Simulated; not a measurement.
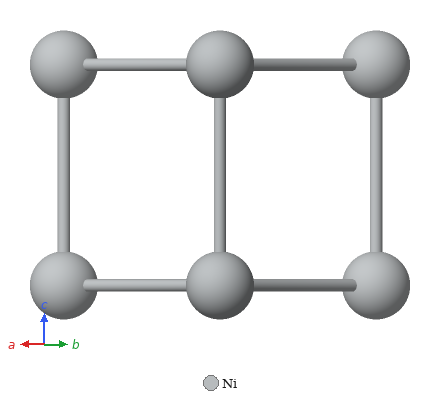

The structure, seen along [110]; the drawing may span several cells.

Structure (in its standard cell), the input geometry of an electronic-structure calculation (not necessarily at equilibrium); the starting structure was generated, so it need not be a known form of this composition:

Space group Pm-3m (No. 221). a = 2.324 Å, b = 2.324 Å, c = 2.324 Å, α = 90.00°, β = 90.00°, γ = 90.00°
```csv
atom,site,symmetry,x,y,z
Ni,1a,m-3m,0.0000,0.0000,0.0000
```

Predict the [110] zone-axis pattern (100 kV, kinematic, B = 0.5 Å²).

Answer. The spots form a rectangular net whose two shortest vectors correspond to d = 2.32 Å and 1.64 Å, 90.0° apart. They are 0 0 1 and 1 -1 0. The pattern has symmetry 2mm. No reflection of this zone is absent.

Strongest reflections with d > 0.80 Å, one of each family (|F|² from tabulated Gaussian fits of the electron scattering factors, times a small damping for the curvature of the Ewald sphere):

```
   hkl  d (Å)  I (strongest = 100)
 0 0 1  2.324                  100
1 -1 0  1.643                   52
1 -1 1  1.342                   33
 0 0 2  1.162                   23
1 -1 2  0.949                   13
2 -2 0  0.822                    8
```

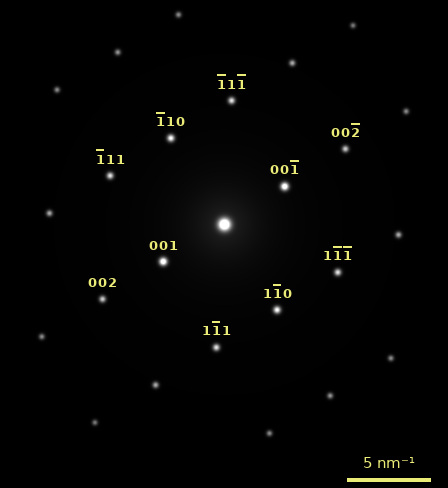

Calculated pattern, seen from the source side with [110] pointing towards the source.

The run behind this (2 atoms in its input) took 3.1 min of wall time on one thread (processor not recorded). The program was a development build.
